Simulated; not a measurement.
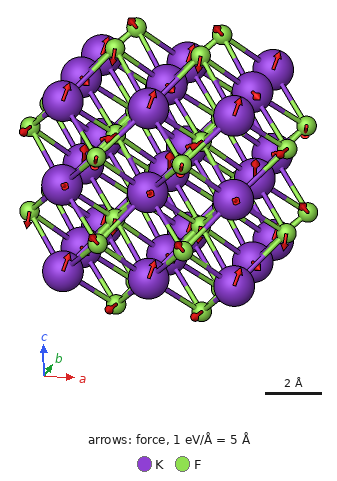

Starting geometry of crystalline KF (built on the CsCl type) with the computed forces as red arrows. Style: ball-and-stick. Shown: the atoms within 5.8 Å of the atom that moves most (axes of the cell of the calculation), slightly off an axis.

Case: shaken.

All numbers below come from an electronic-structure code, DFT, PBEsol, plane waves, PAW. Settings: plane-wave cutoff 420 eV; k-point mesh 6 × 4 × 4; occupations fermi dirac; smearing width 0.05 eV; no spin polarisation; cell and atoms relaxed; force threshold 0.01 eV/Å; at most 120 steps.

> What follows when this structure is relaxed?

It isn't relaxed: the largest force vector, on an F atom, is 0.27 eV/Å. The final displacements follow the starting forces only in part (cosine between the two patterns 0.85). The energy falls by 5.0 meV per atom in 3 accepted moves (6 points after the start). Largest force component: 0.22 eV/Å at the start, 0.00028 eV/Å at the end. The pressure goes from 0.61 to 0.01 GPa. The line search rejected the trial step at point 1 of the run, counted from 0. The SCF was repeated twice at an unchanged geometry on a basis and grid sized afresh for the cell, which shifted the energy by 0.5 meV per atom at most. The atom that moves furthest relative to the cell is a K atom (0.071 Å along [−2 −1 3]). Largest moves by element: K 0.071 Å, F 0.066 Å. The drawn cell changes as follows: a 3.146 → 3.176 Å (+0.9 %), b 6.365 → 6.352 Å (−0.2 %), c 6.332 → 6.352 Å (+0.3 %), α 90.2° → 90.0°, β 91.5° → 90.2°; the volume changes by +1.1 %. Among the contacts that change: F–K 2.616 → 2.747 Å, F–K 2.646 → 2.748 Å, F–K 2.844 → 2.753 Å, F–K 2.674 → 2.752 Å. The space group (tolerance 0.01 Å) goes from P1 (No. 1) to Cmmm (No. 65).

Timing: the PBEsol relaxation behind this (8 atoms in its input) needed 1.9 min on 2 threads of Intel Xeon at 2.5 GHz (Skylake/Cascade Lake), with a peak memory of 0.5 GiB. The command was `dft run input.yaml --threads 2 --pin off --max-ram 2211MiB --backend cpu --events-out ev --progress --plain --runs-dir out`. The host was shared, and the program was a development build.
